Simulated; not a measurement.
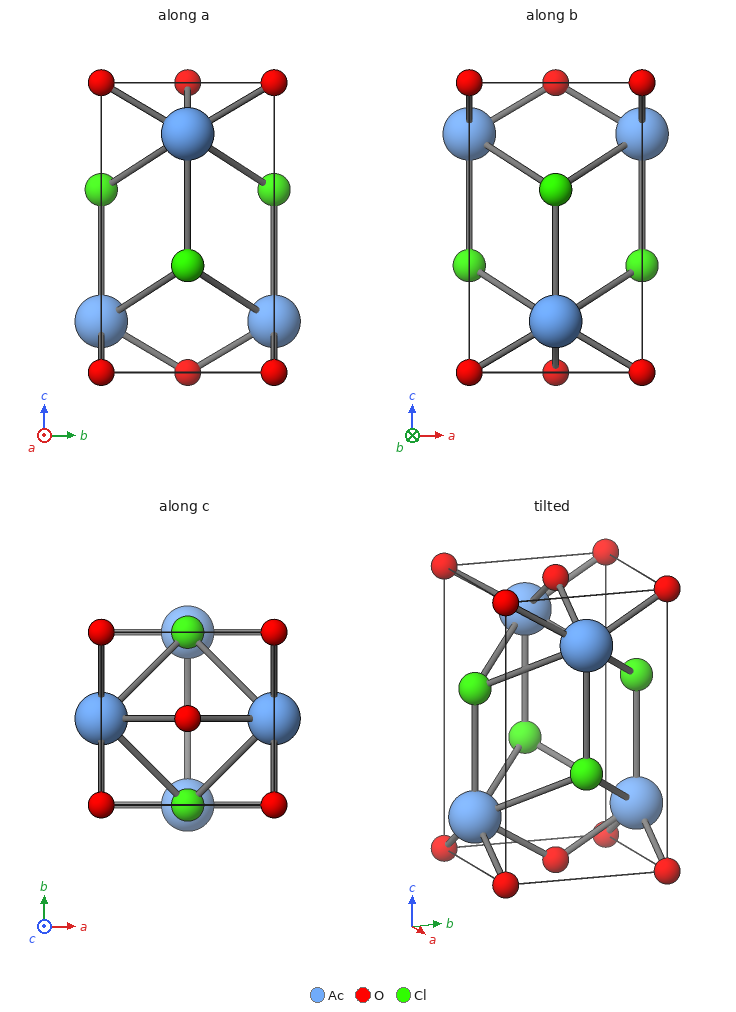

The figure gives a ball-and-stick picture of the atoms, viewed along the a axis, along the b axis, along the c axis and slightly off an axis. Lines trace the edges of the conventional unit cell.

Lattice parameters: a = 4.2762 Å, b = 4.2762 Å, c = 7.1728 Å, α = 90.000°, β = 90.000°, γ = 90.000°.

### Express the structure as a CIF with its space group and independent sites, with free fractional coordinates to two decimals.

```cif
data_structure
_symmetry_space_group_name_H-M 'P 4/n m m :1'
_symmetry_Int_Tables_number 129
_cell_length_a 4.2762
_cell_length_b 4.2762
_cell_length_c 7.1728
_cell_angle_alpha 90.000
_cell_angle_beta 90.000
_cell_angle_gamma 90.000
_cell_volume 131.16
loop_
_atom_site_label
_atom_site_type_symbol
_atom_site_symmetry_multiplicity
_atom_site_Wyckoff_symbol
_atom_site_fract_x
_atom_site_fract_y
_atom_site_fract_z
_atom_site_occupancy
Ac1 Ac 2 c 0.50 0.00 0.18 1
O1 O 2 a 0.00 0.00 0.00 1
Cl1 Cl 2 c 0.50 0.00 0.63 1
```

The cell started as a structure type known for this compound. The geometry comes from a coarse first relaxation with DFT PBE, scalar-relativistic, plane waves, PAW.

A run of the PBE fixed-volume relaxation behind this (6 atoms in its input) took 13 s of wall time on 4 threads of Intel Xeon Platinum 8375C (Ice Lake), with a peak memory of 0.89 GiB. The command was `dft run input.yaml --threads 4 --pin off --max-ram 8192MiB --backend cpu --events-out ev --progress --plain --runs-dir out`. The host was shared, and the program was a development build.
